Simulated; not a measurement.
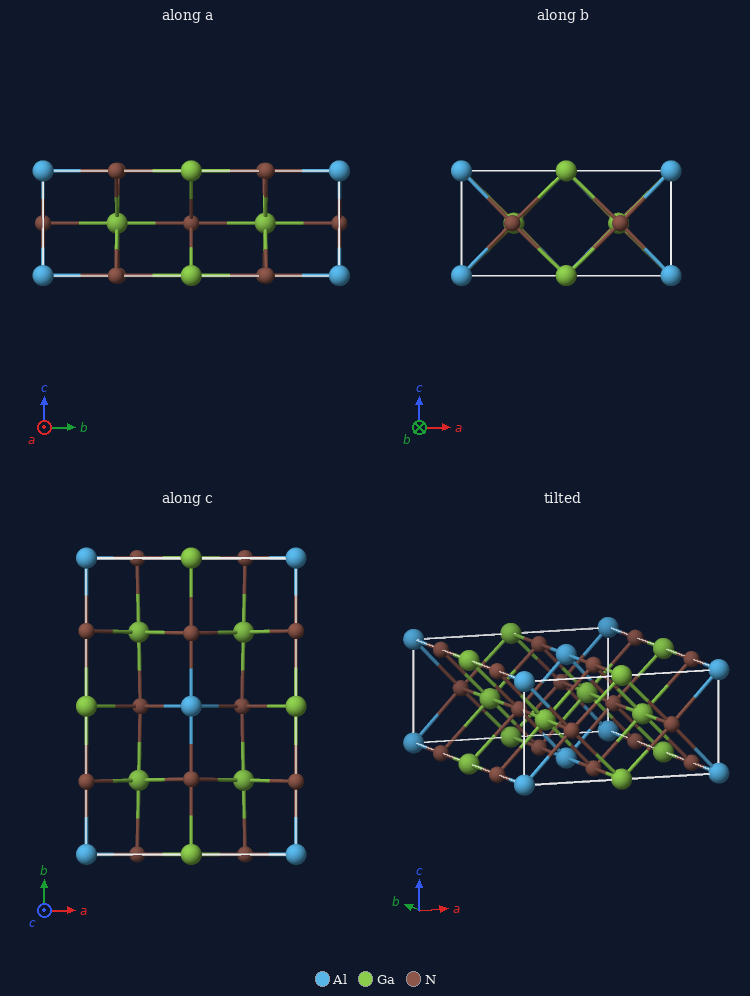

Structure drawing (ball-and-stick), viewed along the a axis, along the b axis, along the c axis and slightly off an axis. The edges of the conventional unit cell are marked.

Lattice parameters: a = 5.9707 Å, b = 8.4430 Å, c = 2.9848 Å, α = 90.000°, β = 90.000°, γ = 90.000°.

**Record the structure as a CIF in P1 with every atom of the cell, with free fractional coordinates to two decimals.**

```cif
data_structure
_symmetry_space_group_name_H-M 'P 1'
_symmetry_Int_Tables_number 1
_cell_length_a 5.9707
_cell_length_b 8.4430
_cell_length_c 2.9848
_cell_angle_alpha 90.000
_cell_angle_beta 90.000
_cell_angle_gamma 90.000
_cell_volume 150.46
loop_
_atom_site_label
_atom_site_type_symbol
_atom_site_fract_x
_atom_site_fract_y
_atom_site_fract_z
_atom_site_occupancy
Al1 Al 0.00 0.00 0.00 1
Ga1 Ga 0.25 0.25 0.50 1
Ga2 Ga 0.25 0.75 0.50 1
Ga3 Ga 0.50 0.00 0.00 1
N1 N 0.76 0.00 0.50 1
N2 N 0.24 0.00 0.50 1
N3 N 0.50 0.75 0.00 1
N4 N 0.50 0.25 0.00 1
Al2 Al 0.50 0.50 0.00 1
Ga4 Ga 0.75 0.75 0.50 1
Ga5 Ga 0.75 0.25 0.50 1
Ga6 Ga 0.00 0.50 0.00 1
N5 N 0.26 0.50 0.50 1
N6 N 0.74 0.50 0.50 1
N7 N 0.00 0.25 0.00 1
N8 N 0.00 0.75 0.00 1
```

Its origin is a structure type filled with these elements by a generator (whether the compound takes this form wasn't checked). It is drawn as it came out of a relaxation with DFT PBE, scalar-relativistic, plane waves, PAW.

A run of the PBE cell relaxation behind this (8 atoms in its input) took 88 s (wall time) on one thread of Intel Xeon Platinum 8259CL (Skylake/Cascade Lake), with a peak memory of 0.54 GiB. The command was `dft run input.yaml --threads 1 --pin off --max-ram 2560MiB --backend cpu --events-out ev --progress --plain --runs-dir out`. The host was shared, and the program was a development build.
